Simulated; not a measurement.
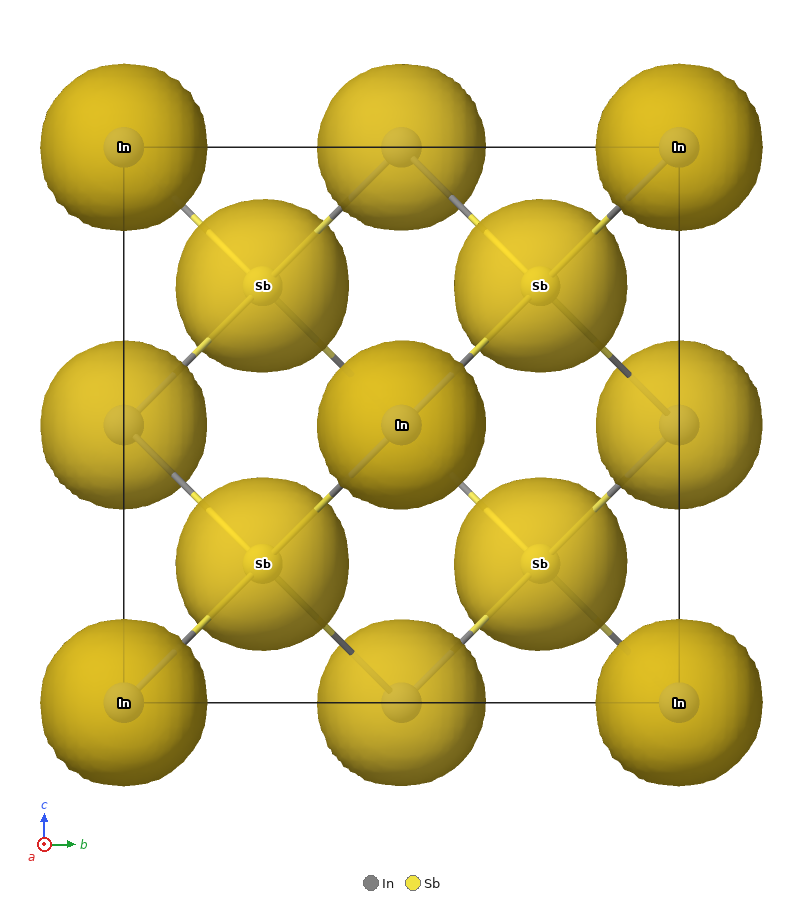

Figure 1: InSb. Isosurface of the valence pseudo-density at 0.5 e/Å³ (yellow), seen along the a axis. Sticks mark near contacts.

Space group F-43m; started from the zincblende prototype, which need not be the ambient phase.

All numbers below come from an electronic-structure code, DFT, r2SCAN with spin-orbit coupling, plane waves, PAW.

```xyz
8
Lattice="6.5590 0.0000 0.0000 0.0000 0.0000 -6.5590 0.0000 6.5590 0.0000" Properties=species:S:1:pos:R:3 pbc="T T T"
In    3.2795    0.0000   -3.2795
In    0.0000    3.2795   -3.2795
In    0.0000    0.0000    0.0000
In    3.2795    3.2795    0.0000
Sb    1.6398    1.6398   -4.9193
Sb    4.9193    4.9193   -4.9193
Sb    4.9193    1.6398   -1.6398
Sb    1.6398    4.9193   -1.6398
```

Which contacts does the surface bridge?

Answer. At this value the density breaks into separate islands; it holds about 75 % of the electrons treated as valence (semicore included). It bridges none of the near contacts. It is pinched off along the shortest In–Sb (2.84 Å) contacts. On the grid the lowest density along these lines, outside the cores, is 0.34 e/Å³ (In–Sb, 2.84 Å).

Run time: the run behind this (2 atoms in its input) took 5.1 s of wall time on one NVIDIA H100 GPU, with 2 threads of AMD EPYC 7R13 (Zen 3). The host was shared with other jobs. The program was a development build.
